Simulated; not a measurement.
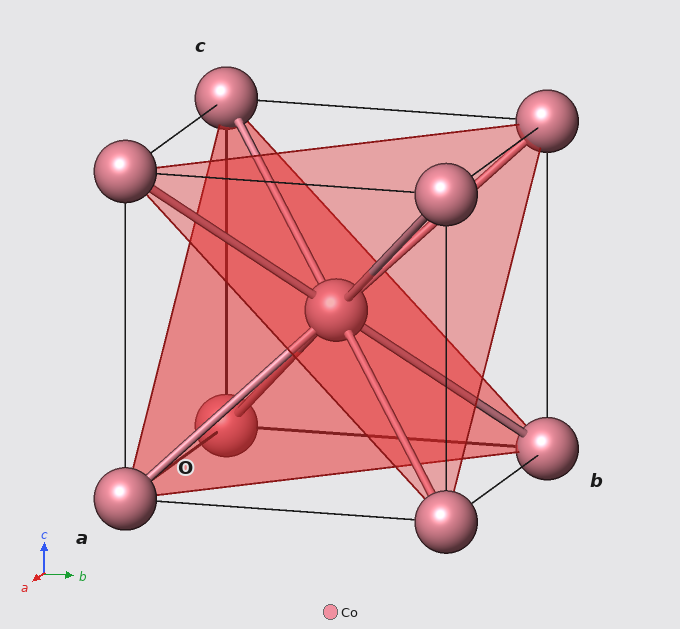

For Co, the geometry relaxed with the program, DFT, BLYP, plane waves (420 eV) with PAW, scalar-relativistic; the starting structure was generated, so it need not be a known form of this composition: every member of one family of equally spaced planes, hx + ky + lz = a whole number, that cuts the unit cell is shaded (one member passes through the origin O, touching the cell only at an edge or corner). The drawing is computed from the coordinates (standard cell, symmetry found to 0.002 Å).

a = 2.807 Å, b = 2.807 Å, c = 2.807 Å, α = 90.00°, β = 90.00°, γ = 90.00°.

Index the planes.

(1 1 1); the opposite sign names the same planes. The member next to the origin meets the axes a at 1, b at 1, c at 1.

What is the spacing?

d = 1.621 Å.

Which atoms of the cell lie in these planes (within 0.03 Å)?

1 of the 2 Co.

The space group is Im-3m, No. 229. How many reflections hkl are equivalent to this one (itself included), and does it occur?

8 reflections are equivalent in the Laue class m-3m. The reflection is systematically absent, by the centring.

Run time: the BLYP relaxation behind this took 3.6 s of wall time on 2 threads (processor not recorded). The program was a development build.
